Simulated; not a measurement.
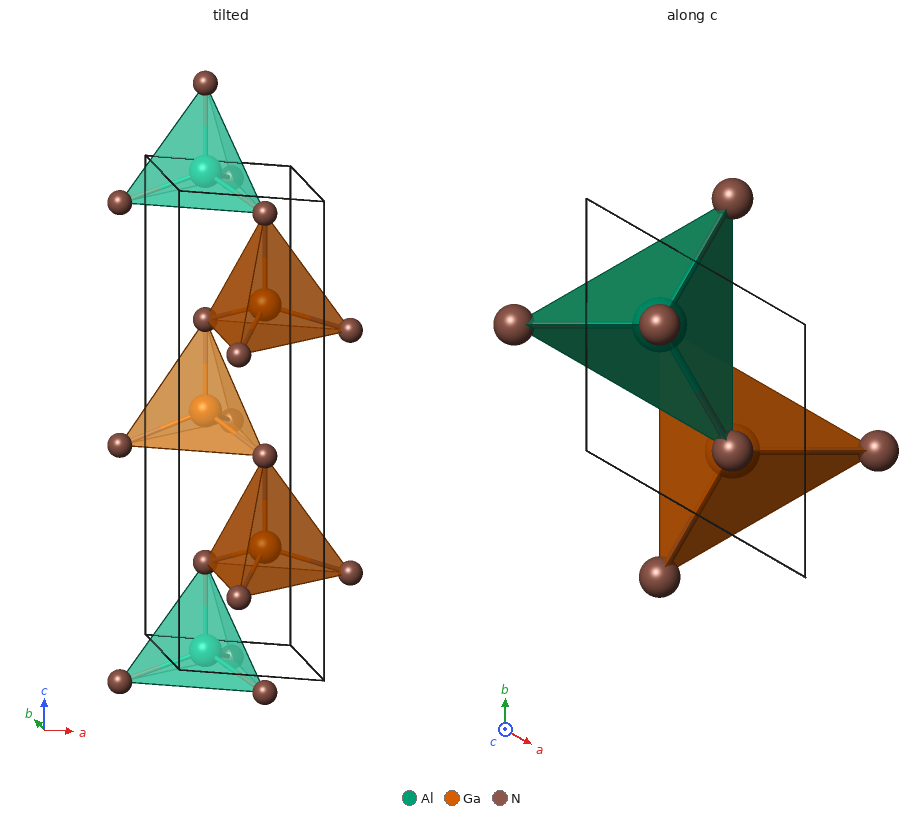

Drawn in the polyhedral manner and seen slightly off an axis and along the c axis. The wireframe shows the conventional unit cell. A few atoms beyond the faces are included.

AlGa3N4, space group P3m1 (No. 156), a = 3.163 Å, b = 3.163 Å, c = 10.278 Å, α = 90.00°, β = 90.00°, γ = 120.00°. Provenance: a structure type filled with these elements by a generator (whether the compound takes this form wasn't checked). Earlier steps of the study may have refined or changed the cell and positions. It was run through an electronic-structure code as a DFT input.

This one geometry was computed with an electronic-structure code (DFT, plane waves, PAW) at five levels of theory: HSE06, r2SCAN, PBE0, PBE and PBE with spin-orbit coupling. It was relaxed beforehand with r2SCAN.

Which level gives the highest pressure at this volume, and what does that say about its equilibrium volume?

Highest: PBE (5.8 GPa) and PBE with spin-orbit coupling (5.8 GPa), which points to the largest equilibrium volume. Lowest, with the smallest volume: HSE06 (-0.2 GPa), r2SCAN (0.0 GPa) and PBE0 (-0.3 GPa). Levels within 0.5 GPa of each other can't be told apart.

How does the band gap change with the level of theory?

PBE with spin-orbit coupling: a gap of 2.35 eV, direct; PBE: a gap of 2.35 eV, direct; r2SCAN: a gap of 2.80 eV, direct; HSE06: a gap of 3.64 eV, direct; PBE0: a gap of 4.34 eV, direct.

Collect the results in a table.

| level | cutoff (eV) | k-mesh of the run's cell | gap (eV) | pressure (GPa) |
| --- | --- | --- | --- | --- |
| HSE06 | 420 | 6×6×2 | 3.64 | -0.2 |
| r2SCAN | 500 | 12×12×4 | 2.80 | 0.0 |
| PBE0 | 420 | 6×6×2 | 4.34 | -0.3 |
| PBE | 420 | 12×12×4 | 2.35 | 5.8 |
| PBE with spin-orbit coupling | 420 | 12×12×4 | 2.35 | 5.8 |

Gaps are taken on the k-mesh, the band path or extra points of each run.
